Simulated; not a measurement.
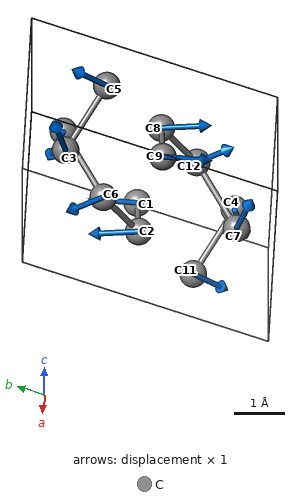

This is a relaxation of a crystal of C (a generated structure, set up in P-31m) (coarse preliminary run). The starting structure is drawn; blue arrows show the displacements (the part carried along by the change of the cell is left out), at their true length.

The picture is a ball-and-stick view of the cell of the calculation, seen from a free direction.

These are results of DFT PBE, scalar-relativistic, plane waves, PAW, not measurements.

Input file:
```yaml
crystal:
  lattice:
    - [5.85155111, 0.0, 0.0]
    - [-2.92577555, 5.06759191, 0.0]
    - [0.0, 0.0, 2.21632872]
  atoms:
    - { symbol: C, position: [0.85027304, 0.53882602, 0.78300202] }
    - { symbol: C, position: [0.68855298, 0.53882602, 0.21699798] }
    - { symbol: C, position: [0.31144702, 0.85027304, 0.21699798] }
    - { symbol: C, position: [0.68855298, 0.14972696, 0.78300202] }
    - { symbol: C, position: [0.14972696, 0.68855298, 0.78300202] }
    - { symbol: C, position: [0.53882602, 0.68855298, 0.21699798] }
    - { symbol: C, position: [0.46117398, 0.14972696, 0.21699798] }
    - { symbol: C, position: [0.31144702, 0.46117398, 0.78300202] }
    - { symbol: C, position: [0.14972696, 0.46117398, 0.21699798] }
    - { symbol: C, position: [0.53882602, 0.85027304, 0.78300202] }
    - { symbol: C, position: [0.85027304, 0.31144702, 0.21699798] }
    - { symbol: C, position: [0.46117398, 0.31144702, 0.78300202] }
basis:
  ecutwfc: 420
kpoints:
  mp_grid: { grid: [3, 3, 8] }
hamiltonian:
  xc: pbe
scf:
  occupations: { method: gaussian, width: 0.1 }
  lower_state_search: "off"
output:
  forces: true
  stress: true
  eigenvalues: true
relax:
  adjacent_minimum: "off"
  f_tol: 0.04
  max_steps: 70
  cell: { stress_tol: 0.4 }
```

Command:
```bash
dft run input.yaml --threads 1 --pin off --max-ram 2560MiB --backend cpu --events-out ev --progress --plain --runs-dir out
```

What did the optimiser do to the structure, and how much energy did it gain?

The largest moves relative to the cell, 1.06 Å, are those of 12 atoms (C1, C2, C3, C4 and others). C4 goes along [3 −1 −1]. The volume changes by +95.2 %, with a = b 5.852 → 7.757 Å (+32.6 %), c 2.216 → 2.462 Å (+11.1 %). Some distances before and after: C1–C11 1.642 → 3.993 Å, C1–C12 1.981 → 4.210 Å, C1–C11 (another image) 1.829 → 3.993 Å, C1–C2 1.571 → 1.430 Å. Near contacts open: C1–C11 (1.64 → 3.99 Å), C2–C12 (1.64 → 3.99 Å), C3–C10 (1.64 → 3.99 Å), C4–C7 (1.64 → 3.99 Å). Bond angles that change, for instance: C1–C2–C1 98.4° → 118.8°, C1–C2–C6 127.4° → 116.2°, C1–C2–C6 121.4° → 116.2°. The space group (tolerance 0.01 Å) goes from P-31m (No. 162) to P6_3/mcm (No. 193). The energy falls by 29.611 eV per cell of the calculation in 14 accepted moves (17 points after the start). Largest force component: 6.8 eV/Å at the start, 0.0075 eV/Å at the end. The pressure goes from 135.48 to 0.20 GPa. At 3 points the geometry stayed and the basis and grid were re-selected for the new cell (energy shift of 0.772 eV per cell of the calculation at most each time). The run took 60 s on 1 thread of Arm Neoverse V2 (shared host), peak memory 0.38 GiB.
